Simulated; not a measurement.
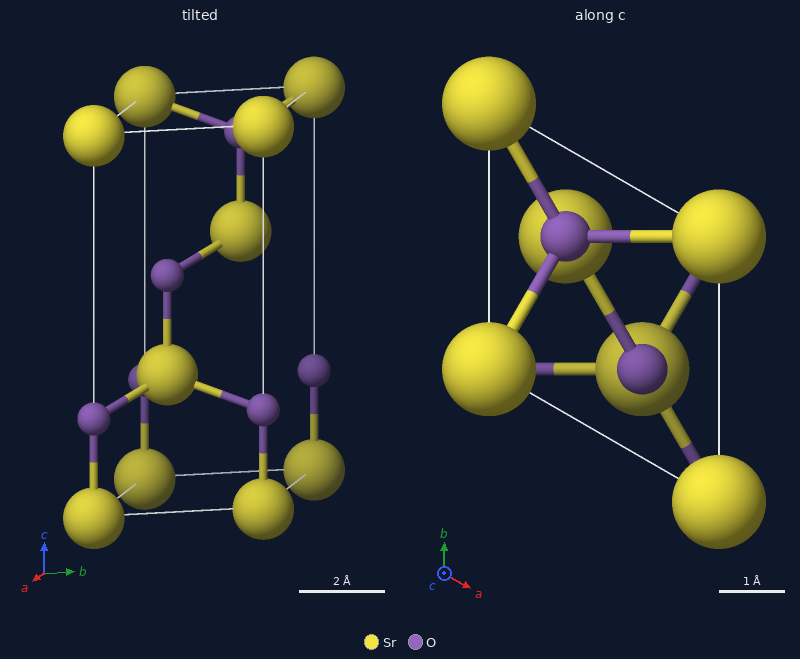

Ball-and-stick representation of a periodic structure, projected slightly off an axis and along the c axis. The parallelepiped is the conventional unit cell.

SrO, space group R3m (No. 160), a = 4.105 Å, b = 4.105 Å, c = 9.288 Å, α = 90.00°, β = 90.00°, γ = 120.00°. Provenance: a structure type filled with these elements by a generator (whether the compound takes this form wasn't checked). The cell was then strained or its atoms displaced on purpose. An electronic-structure calculation with the program was run on it.

This one geometry was computed with an electronic-structure code (DFT, plane waves, PAW) at three levels of theory: HSE06, r2SCAN and PBE. It was relaxed with r2SCAN and then strained.

**How does the band gap change with the level of theory?**

PBE: a gap of 2.41 eV, indirect; r2SCAN: a gap of 2.78 eV, indirect; HSE06: a gap of 3.73 eV, indirect.

**Collect the results in a table.**

| level | cutoff (eV) | k-mesh of the run's cell | gap (eV) | pressure (GPa) |
| --- | --- | --- | --- | --- |
| HSE06 | 420 | 6×6×6 | 3.73 | -2.8 |
| r2SCAN | 500 | 8×8×8 | 2.78 | -2.5 |
| PBE | 420 | 8×8×8 | 2.41 | -1.5 |

Gaps are taken on the k-mesh, the band path or extra points of each run.

Wall-clock times with 2 atoms in the input: PBE single point, 1.3 s; r2SCAN single point, 3.4 s; HSE06 single point, 26 s. They ran on 4 threads (processor not recorded). Each time covers all that its run computed. The program was a development build.
